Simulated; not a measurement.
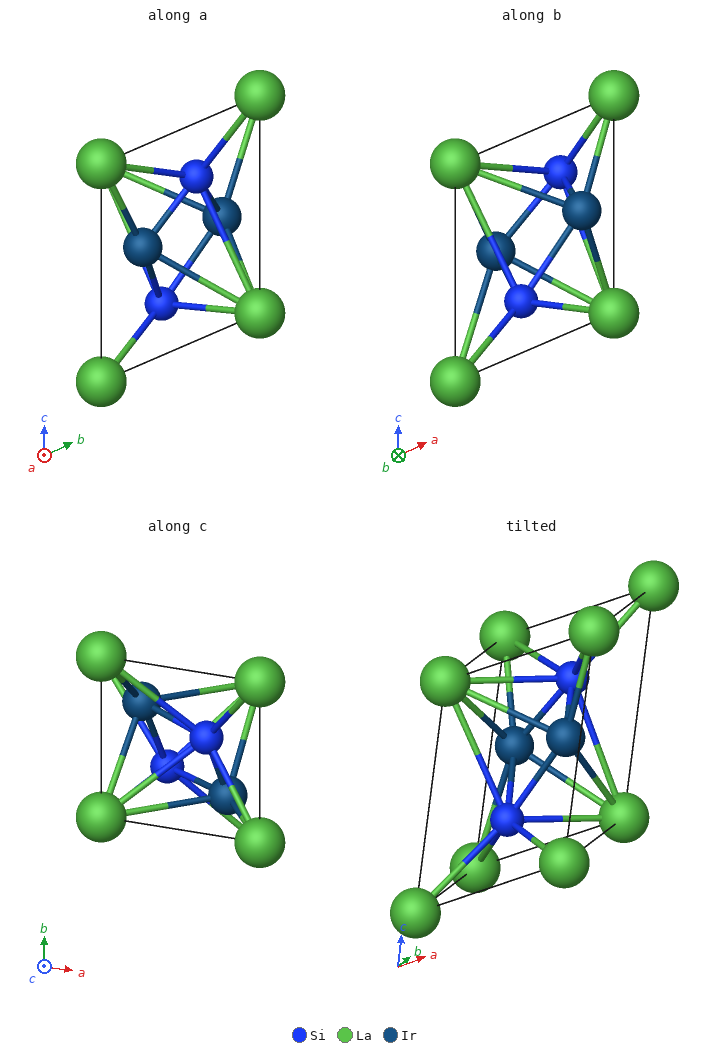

A ball-and-stick picture of a crystal structure, seen along the a axis, along the b axis, along the c axis and slightly off an axis. The lines enclose the unit cell; boundary atoms appear with their images.

Lattice parameters: a = 4.3801 Å, b = 4.3816 Å, c = 5.9380 Å, α = 68.418°, β = 68.494°, γ = 90.155°.

Question: Write down what is shown as a CIF in P1 with every atom of the cell, with free fractional coordinates to two decimals.

Answer:
```cif
data_structure
_symmetry_space_group_name_H-M 'P 1'
_symmetry_Int_Tables_number 1
_cell_length_a 4.3801
_cell_length_b 4.3816
_cell_length_c 5.9380
_cell_angle_alpha 68.418
_cell_angle_beta 68.494
_cell_angle_gamma 90.155
_cell_volume 97.34
loop_
_atom_site_label
_atom_site_type_symbol
_atom_site_fract_x
_atom_site_fract_y
_atom_site_fract_z
_atom_site_occupancy
Si1 Si 0.42 0.38 0.24 1
Si2 Si 0.66 0.60 0.75 1
La1 La 0.00 0.00 0.00 1
Ir1 Ir 0.80 0.26 0.53 1
Ir2 Ir 0.26 0.76 0.52 1
```

Where the cell comes from: a generated cell, made by substituting some atoms of a known structure, with the atoms shaken. No relaxation was applied. It was the input of a calculation with the program.

Run time: the run behind this (5 atoms in its input) took 11 s (wall time) on one thread (processor not recorded). The program was a development build.
